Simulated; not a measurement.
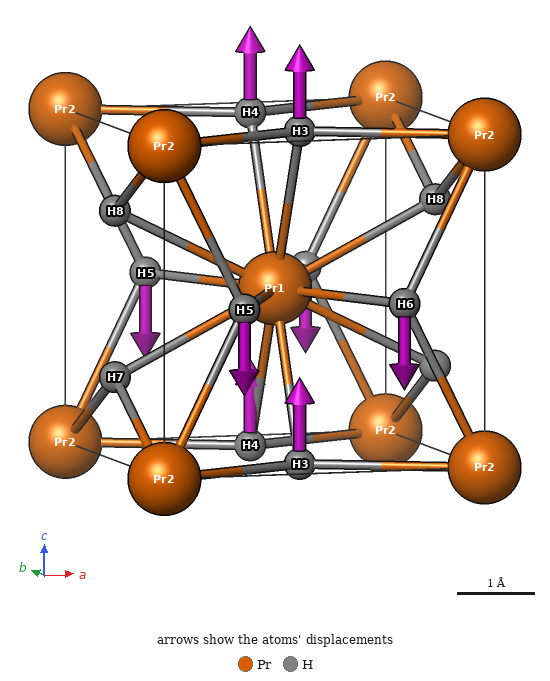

Phonons of crystalline PrH3 (a generated structure), at the zone centre. The optical levels lie at 137 (×3), 405 (×3), 729 (×3), 819 (×3), 886 (×3), 910 (×3), 1080, 1093 (×2) cm⁻¹. One mode is drawn. The purple arrows give the relative displacements of the atoms. The picture is a ball-and-stick view of the cell of the calculation, seen slightly off an axis.

The calculation used an electronic-structure code, DFT PBE, scalar-relativistic, plane waves, PAW; 4f electrons in the core of a trivalent norm-conserving potential. (plane-wave cutoff 660 eV; k-point mesh 8 × 8 × 8; occupations gaussian; smearing width 0.01 eV; no spin polarisation)

Frequencies are those without the non-analytic (LO–TO) term.

To which level does it belong?

The level at 819 cm⁻¹. This is the T₂u mode (triply degenerate; one member of the set is drawn), optical level 4 of 8, counted from below, silent by symmetry (neither infrared- nor Raman-active). The Pr atoms stay at rest; atoms of one kind move against one another, with no net shift of their sublattice; it stretches short H–Pr bonds (2.45 Å).

The PBE phonon run behind this took 19 min on one thread of Intel Xeon at 2.7 GHz, with a peak memory of 2.1 GiB. Launch command: `dft run input.yaml --threads 1 --pin off --max-ram 2560MiB --backend cpu --events-out ev --progress --plain --runs-dir out`. The host was shared, and the program was a development build.
